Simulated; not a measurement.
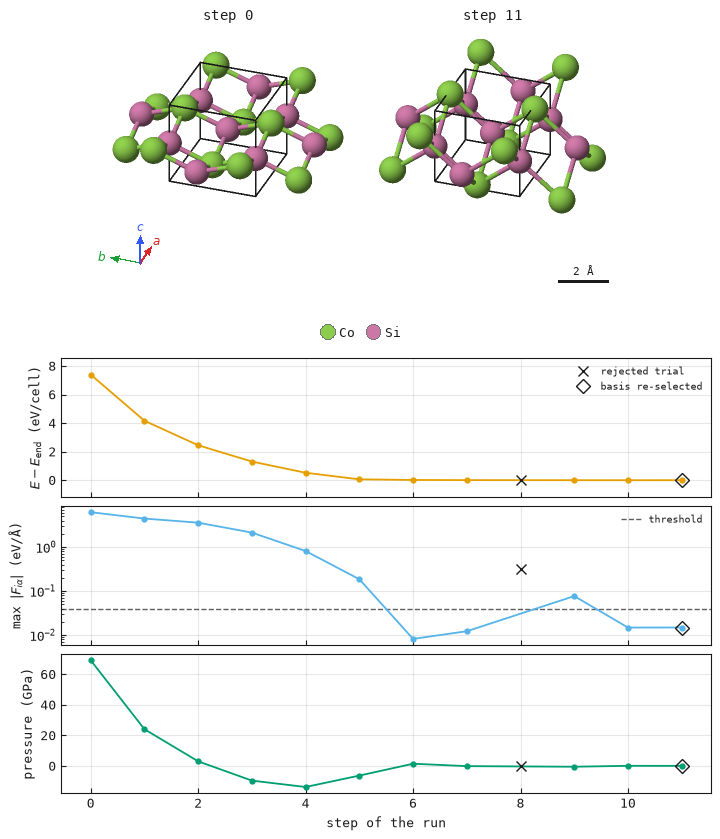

First and last geometry of a relaxation of solid CoSi (a generated structure, set up in P4/nmm) (coarse preliminary run), with the history of the run. Style: ball-and-stick. Shown: the cell of the calculation, from a free direction.

Method: DFT PBE, scalar-relativistic, plane waves, PAW. Settings: plane-wave cutoff 420 eV; k-point mesh 6 × 6 × 6; occupations gaussian; smearing width 0.1 eV; collinear spin; cell and atoms relaxed; force threshold 0.04 eV/Å; at most 70 steps.

Did the run converge, and what did it change?

Answer. It converged. Over 9 accepted moves (11 points after the start) the energy falls by 7.393 eV per cell of the calculation. The largest force component goes from 6.2 to 0.015 eV/Å. Pressure: 69.11 GPa at the start and 0.06 GPa at the end. The line search rejected the trial step at point 8 of the run, counted from 0. The SCF was repeated once at an unchanged geometry on a basis and grid sized afresh for the cell, which shifted the energy by 2.2 meV per cell of the calculation at most. The largest moves relative to the cell, 0.85 Å, are those of Co atoms. Si stays in place. The volume changes by −10.7 %, with a = b 3.715 → 3.643 Å (−1.9 %), c 3.543 → 3.290 Å (−7.1 %). Among the contacts that change: Co–Si 3.437 → 2.588 Å, Co–Si 1.969 → 2.329 Å. New near contacts form, among them: Co–Si (3.44 → 2.59 Å). Bond angles that change, for instance: Si–Co–Si 141.4° → 102.9°, Co–Si–Co 141.4° → 102.9°, Co–Si–Co 96.3° → 112.9°. The space group stays P4/nmm (No. 129). The program noted that the starting moments weren't kept. The run took 2.1 min on 1 thread of Arm Neoverse V1, on a shared host, peak memory 0.38 GiB.
